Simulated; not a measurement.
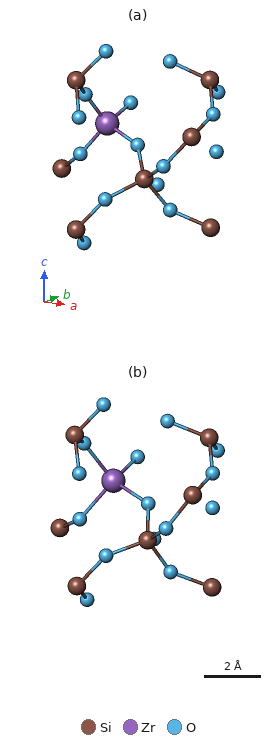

The structure of a defect cell of composition Si23ZrO48 before (top) and after (bottom) a relaxation, at one scale.

The picture is a ball-and-stick view of the atoms within 4.2 Å of the atom that moves most (axes of the cell of the calculation (origin shifted)), seen slightly off an axis.

These are results of an electronic-structure code, DFT, PBEsol, PAW, plane waves, not measurements. (plane-wave cutoff 420 eV; k-point mesh 1 × 1 × 1; mesh shifted by (0.25, 0.25, 0.25); no spin polarisation; atoms relaxed in a fixed cell; force threshold 0.03 eV/Å; at most 80 steps)

Q: Summarise the run.

A: The energy falls by 11.469 eV per cell of the calculation in 5 geometry steps. Largest force component: 16 eV/Å at the start, 0.014 eV/Å at the end. An O atom moves most: 0.48 Å along [3 1 0]. Largest moves by element: O 0.48 Å, Si 0.29 Å, Zr 0.22 Å. The cell stays as it was. Near-neighbour distances that change, for instance: O–Zr 1.585 → 1.940 Å, O–Zr 1.606 → 1.940 Å, O–Zr 1.630 → 1.931 Å, O–Si 1.670 → 1.611 Å. Among the angles between lasting bonds that change: Si–O–Zr 145.2° → 133.3°, Si–O–Zr 144.9° → 134.2°, Si–O–Si 142.2° → 135.0°.

Cost: the PBEsol relaxation behind this (72 atoms in its input) took 7 s (wall time) on one NVIDIA GB300 GPU, with 8 threads of Arm Neoverse V2. Launch command: `dft run in.yaml --threads 8 --pin off --max-ram 118750MiB --runs-dir r --events-out ev --progress --plain --backend cuda --devices 0,`. The host was shared, so the time is rough. The program was a development build.
